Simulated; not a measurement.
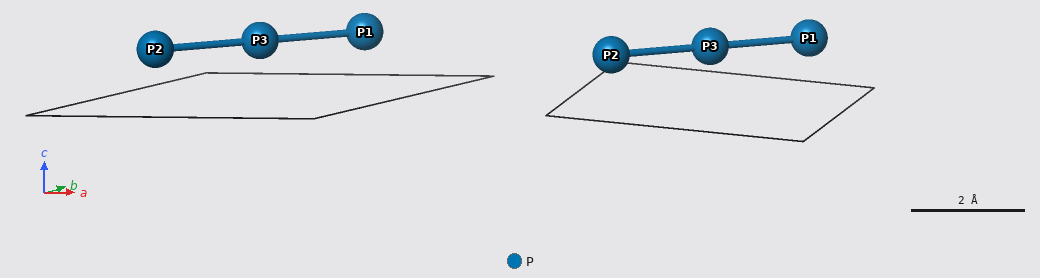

Two geometries of a free-standing layer of P (a generated structure, set up in Cmmm) (coarse preliminary run), drawn at one scale. One is the start of a relaxation, the other its converged end. Style: ball-and-stick. Shown: the cell of the calculation, outlined in the plane, without the vacuum, slightly off an axis.

Method: DFT PBE, scalar-relativistic, plane waves, PAW. Set-up: plane-wave cutoff 420 eV; k-point mesh 4 × 4 × 1; occupations gaussian; smearing width 0.1 eV; no spin polarisation; cell and atoms relaxed; force threshold 0.04 eV/Å; at most 70 steps.

### Which one is relaxed?

The left one is the relaxed one. The largest moves, 0.70 Å, are those of P1 and P2. P1 goes within the plane. In the plane the drawn cell goes a 5.159 → 5.106 Å (−1.0 %), b 5.159 → 5.106 Å (−1.0 %). Among the contacts that change: P1–P2 2.528 → 5.014 Å, P1–P2 (another image) 4.112 → 2.391 Å, P1–P3 1.918 → 2.030 Å. After 22 accepted moves (27 points after the start) the energy has fallen by 440 meV per atom. The largest force component goes from 1.5 to 0.00014 eV/Å. The line search rejected the trial steps at points 15, 20 of the run, counted from 0. At 3 points the geometry stayed and the basis and grid were re-selected for the new cell (energy shift of 5.7 meV per atom at most each time). The program noted that it reset the height of the cell. The run took 71 s on 1 thread of Intel(R) Xeon(R) 6975P-C (Granite Rapids), on a shared host, peak memory 0.6 GiB.

Limits of the set-up: an odd number of electrons was run without spin polarisation, which fails if the electron would localise.
